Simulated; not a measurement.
Fe

```yaml
crystal:
  lattice:
    - [4.10032, 0.00000, 0.00000]
    - [-2.05016, 3.55098, 0.00000]
    - [0.00000, 0.00000, 2.33084]
  atoms:
    - { symbol: Fe, position: [0.00000, 0.00000, 0.00000] }
    - { symbol: Fe, position: [0.33333, 0.66667, 0.50000] }
    - { symbol: Fe, position: [0.66667, 0.33333, 0.50000] }
```

Space group P6/mmm; set up as Fe, omega (AlB2-type); a generated structure, not necessarily the stable one; a base cell at its own volume; spin-polarised.

Theory: DFT, PBEsol, plane waves (420 eV) with PAW, scalar-relativistic.

In a PAW calculation such maps are meaningful between the atoms, not at the nuclei.

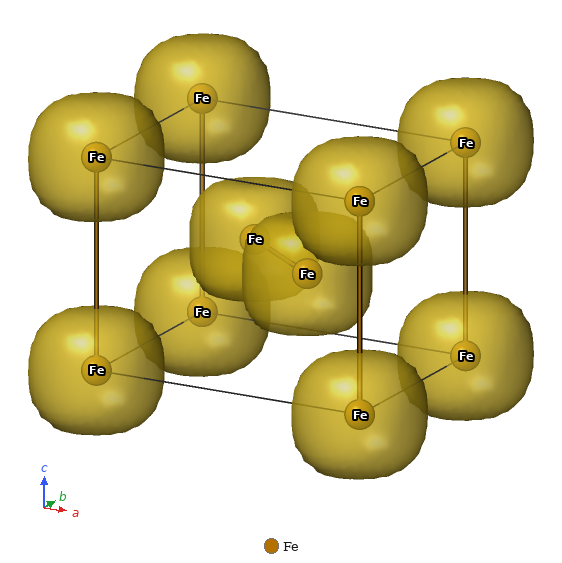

Figure 1. Isosurfaces of the spin density at +0.3 (yellow) and −0.3 e/Å³ (cyan), seen slightly off an axis. Sticks mark near contacts.

> Which atoms carry the moments, and with what signs?

The largest spin moments sit on Fe: +2.5 μB and +2.2 μB (×2) in one cell of 3 atoms: parallel moments (a ferromagnetic arrangement) in this solution. The cell of the calculation (3 atoms) carries 7.0 μB of net spin moment. Only one sign reaches the isovalue.

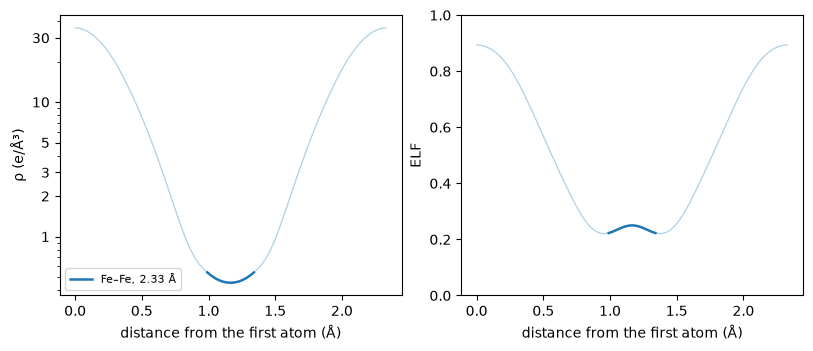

Figure 2. Valence charge density (pseudo) and ELF along straight lines between neighbouring atoms. Thin, pale parts lie inside the atomic spheres.

> What can be read from the curves?

Fe–Fe (2.33 Å): the density is about 0.45 e/Å³ at the midpoint; the ELF is about 0.25 at the midpoint; no shared electron pair shows on this line.

> Metal or insulator at this level of theory?

It is gapless in this calculation (a metal or semimetal).

Time and hardware: the PBEsol equation of state behind this (3 atoms in its input) needed 11 s on 2 threads of AMD EPYC 7R13 (Zen 3). Launch command: `dft run input.yaml --threads 2 --pin off --max-ram 5120MiB --backend cpu --events-out ev --progress --plain --runs-dir out`. The host was shared with other jobs. The program was a development build.
